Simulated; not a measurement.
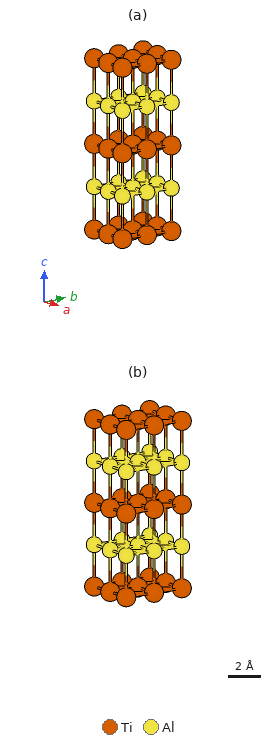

The structure of crystalline TiAl (a generated structure, set up in P6/mmm) (coarse preliminary run) before (top) and after (bottom) a relaxation, at one scale.

A ball-and-stick model of the cell of the calculation, repeated 2 × 2 × 2 with one cell outlined, seen slightly off an axis.

Level of theory: DFT PBE, scalar-relativistic, plane waves, PAW.

Input file:
```yaml
crystal:
  lattice:
    - [2.47284535, 0.0, 0.0]
    - [-1.23642267, 2.14154689, 0.0]
    - [0.0, 0.0, 5.47170585]
  atoms:
    - { symbol: Ti, position: [0.0, 0.0, 0.0] }
    - { symbol: Al, position: [0.0, 0.0, 0.5] }
basis:
  ecutwfc: 420
kpoints:
  mp_grid: { grid: [6, 6, 4] }
hamiltonian:
  xc: pbe
scf:
  occupations: { method: gaussian, width: 0.1 }
  lower_state_search: "off"
output:
  forces: true
  stress: true
  eigenvalues: true
relax:
  adjacent_minimum: "off"
  f_tol: 0.04
  max_steps: 70
  cell: { stress_tol: 0.4 }
```

Command:
```bash
dft run input.yaml --threads 1 --pin off --max-ram 2560MiB --backend cpu --events-out ev --progress --plain --runs-dir out
```

**What changed between the two?**

The energy falls by 503 meV per atom in 5 accepted moves (7 points after the start). All forces vanish by symmetry, so only the cell relaxes. The pressure goes from 31.37 to 0.11 GPa. At 2 points the geometry stayed and the basis and grid were re-selected for the new cell (energy shift of 8.5 meV per atom at most each time). No atom moves by more than 0.005 Å relative to the cell. The volume changes by +26.0 %, with a = b 2.473 → 2.808 Å (+13.6 %), c 5.472 → 5.347 Å (−2.3 %). Among the contacts that change: Al2–Al2 2.473 → 2.808 Å, Ti1–Ti1 2.473 → 2.808 Å, Ti1–Al2 2.736 → 2.673 Å. The space group stays P6/mmm (No. 191). The run took 9.8 s on 1 thread of Intel(R) Xeon(R) Processor @ 2.70GHz (shared host), peak memory 0.32 GiB.

Limits of the set-up: the k-point mesh may be coarse for a cell with partly filled bands.
